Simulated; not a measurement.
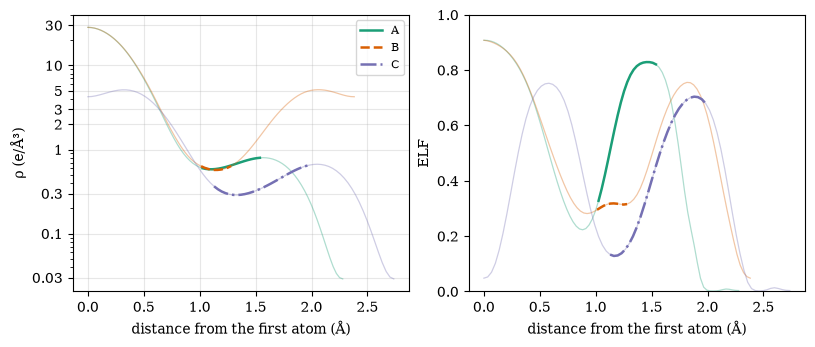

MnNbP. Valence charge density (pseudo) and electron localisation function along straight lines between neighbouring atoms. Thin, pale parts lie inside the atomic spheres.

Space group P4/nmm; started from the matlockite_129 prototype, which need not be the ambient phase; computed without spin polarisation.

Computed with DFT PBE, scalar-relativistic, plane waves, PAW.

Core electrons are frozen (PAW), and the valence fields are smoothed inside the atomic spheres.

> Which curve belongs to which contact (Mn–Nb, Mn–P and Nb–P)? The first atom named is at distance zero.

Curve A: Mn–P (2.28 Å): ρ is about 0.59 e/Å³ halfway; the ELF peaks at about 0.85 in the valence shell of P, 0.8 Å from its nucleus, and is about 0.55 at the midpoint. Curve B: Mn–Nb (2.38 Å): ρ is about 0.58 e/Å³ halfway; the ELF is about 0.30 at the midpoint. Curve C: Nb–P (2.74 Å): ρ at the midpoint is about 0.29 e/Å³; the ELF peaks at about 0.70 in the valence shell of P, 0.9 Å from its nucleus, and is about 0.25 at the midpoint.

Cost: the PBE cell relaxation behind this (6 atoms in its input) needed 1.9 min (wall time) on one thread of Arm Neoverse V1, with a peak memory of 0.55 GiB. The host was shared, so the time is rough. The program was a development build.
